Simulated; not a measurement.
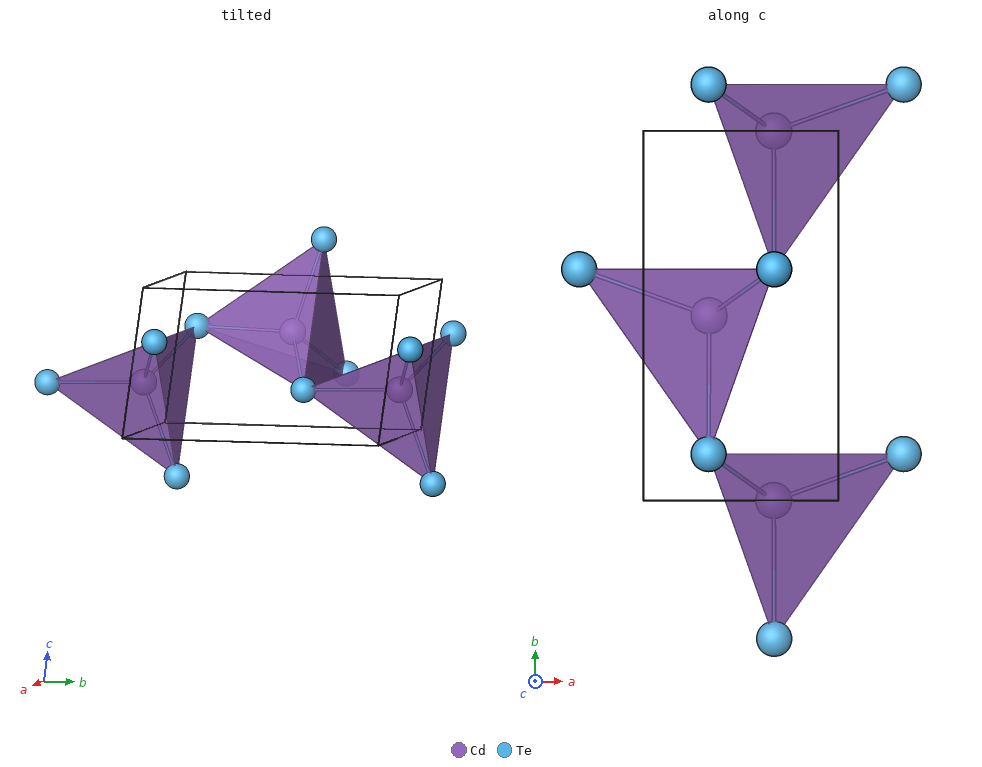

Crystal structure, polyhedral style, seen slightly off an axis and along the c axis. The parallelepiped is the conventional unit cell. Some neighbours outside the box are added.

CdTe, space group P2_1 (No. 4), a = 4.534 Å, b = 7.596 Å, c = 4.636 Å, α = 90.00°, β = 117.84°, γ = 90.00°. The model was built from a structure type filled with these elements by a generator (whether the compound takes this form wasn't checked). The cell was then strained or its atoms displaced on purpose. An electronic-structure calculation with the program was run on it.

This one geometry was computed with an electronic-structure code (DFT, plane waves, PAW) at three levels of theory: PBE, HSE06 and r2SCAN. It was relaxed with r2SCAN and then strained.

> How does the band gap change with the level of theory?

PBE: a gap of 0.60 eV, direct; r2SCAN: a gap of 1.10 eV, direct; HSE06: a gap of 1.44 eV, direct.

> Collect the results in a table.

| level | cutoff (eV) | k-mesh of the run's cell | gap (eV) | pressure (GPa) |
| --- | --- | --- | --- | --- |
| PBE | 420 | 6×6×4 | 0.60 | 1.0 |
| HSE06 | 420 | 6×6×2 | 1.44 | 0.0 |
| r2SCAN | 500 | 6×6×4 | 1.10 | -0.1 |

Gaps are taken on the k-mesh, the band path or extra points of each run.

Wall-clock times with 4 atoms in the input: PBE single point, 8.3 s; r2SCAN single point, 16 s; HSE06 single point, 2.4 min. They ran on 4 threads of Arm Neoverse V2. Launch command: `dft run input.yaml --threads 4 --pin off --max-ram 4608MiB --backend cpu --events-out ev --progress --plain --runs-dir out`. Each time covers all that its run computed. The hosts were shared, and the program was a development build.
